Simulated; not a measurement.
Na₃P (space group Fm-3m, No. 225). Coordinates: the end point of a relaxation with DFT PBE, scalar-relativistic, plane waves, PAW; the starting structure was generated, so it need not be a known form of this composition.

```cif
data_structure
_symmetry_space_group_name_H-M 'P 1'
_symmetry_Int_Tables_number 1
_cell_length_a 6.9924
_cell_length_b 6.9924
_cell_length_c 6.9924
_cell_angle_alpha 90.000
_cell_angle_beta 90.000
_cell_angle_gamma 90.000
_cell_volume 341.89
loop_
_atom_site_label
_atom_site_type_symbol
_atom_site_fract_x
_atom_site_fract_y
_atom_site_fract_z
_atom_site_occupancy
Na1 Na 0.25000 0.75000 0.75000 1
Na2 Na 0.25000 0.25000 0.75000 1
Na3 Na 0.50000 0.00000 0.00000 1
P1 P 0.00000 0.00000 0.00000 1
Na4 Na 0.25000 0.25000 0.25000 1
Na5 Na 0.25000 0.75000 0.25000 1
Na6 Na 0.50000 0.50000 0.50000 1
P2 P 0.00000 0.50000 0.50000 1
Na7 Na 0.75000 0.75000 0.25000 1
Na8 Na 0.75000 0.25000 0.25000 1
Na9 Na 0.00000 0.00000 0.50000 1
P3 P 0.50000 0.00000 0.50000 1
Na10 Na 0.75000 0.25000 0.75000 1
Na11 Na 0.75000 0.75000 0.75000 1
Na12 Na 0.00000 0.50000 0.00000 1
P4 P 0.50000 0.50000 0.00000 1
```

Describe the stacking along [111], with columns A (0, 0), B (1/3, 2/3), C (2/3, 1/3) of the hexagonal mesh spanned by (a − b)/2 and (b − c)/2.

P(A) – Na(B) – Na(C) – Na(A) – P(B) – Na(C) – Na(A) – Na(B) – P(C) – Na(A) – Na(B) – Na(C) (twelve layers in 12.11 Å).

P layers alone: ABC, the cubic close-packed type.

Na: six tetrahedral sites and three octahedral sites, counted in one hexagonal cell.

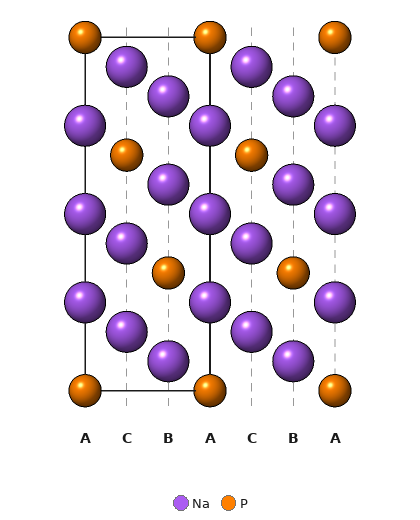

The picture looks along a close-packed row of the hexagonal mesh; [111] points upwards. The dashed lines mark the three columns A (0, 0), B (1/3, 2/3) and C (2/3, 1/3). The box is the hexagonal cell of the face-centred cubic lattice. The sequence starts with the first layer at or above the cell's origin.

Cost: the PBE cell relaxation behind this (4 atoms in its input) took 13 s of wall time on one thread of Intel Xeon Platinum 8488C (Sapphire Rapids), with a peak memory of 0.52 GiB. The command was `dft run input.yaml --threads 1 --pin off --max-ram 2048MiB --backend cpu --events-out ev --progress --plain --runs-dir out`. The host was shared, and the program was a development build.
